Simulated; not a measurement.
System: As (space group Pm-3m).

Calculation: plane-wave DFT, scalar-relativistic PAW made under PBE with cores redone for the functional, no dispersion; the given relaxed cell is scaled uniformly, energy at zero smearing counts from the unscaled cell, pressure at the given Fermi-Dirac smearing is positive in compression. All runs: no spin polarisation.

- wave cutoff: 420 eV
- smearing width: 0.1 eV
- k mesh: 13×13×13

V(given) differs: LDA 19.14 Å³/atom, PBEsol 19.51 Å³/atom, BLYP 22.27 Å³/atom, revPBE 20.75 Å³/atom.

Predict the energy change per atom against V/V(given), with one curve for each functional. The cases: LDA; PBEsol; BLYP; revPBE.

The fitted equilibrium volumes, smallest first, are LDA 19.12, PBEsol 19.48, revPBE 20.64, BLYP 22.08 Å³/atom. The fitted bulk moduli, smallest first, are BLYP 63.1, revPBE 76.6, PBEsol 91.6, LDA 95.5 GPa.

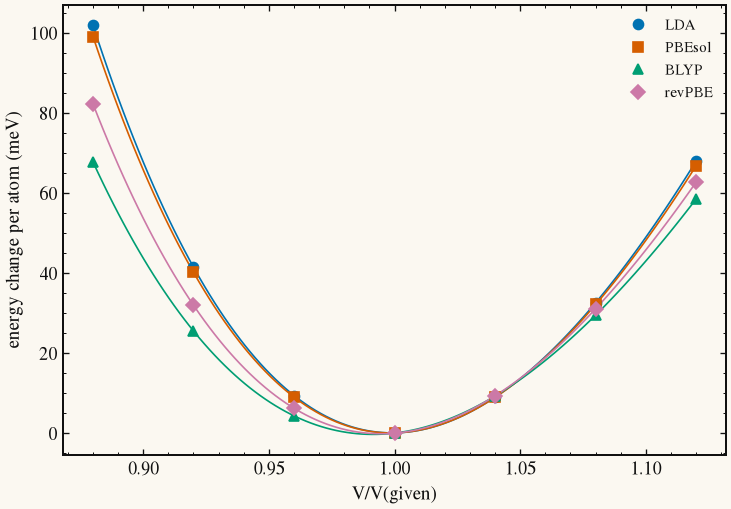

Cost: 28 timed runs behind this took 0.42 to 0.97 s of wall time each (median 0.64 s), on 2 threads (processor not recorded). Of these: revPBE equation of state (7 runs), 0.42 to 0.59 s each; PBEsol equation of state (7 runs), 0.73 to 0.97 s each. This isn't a like-for-like benchmark. The program was a development build.
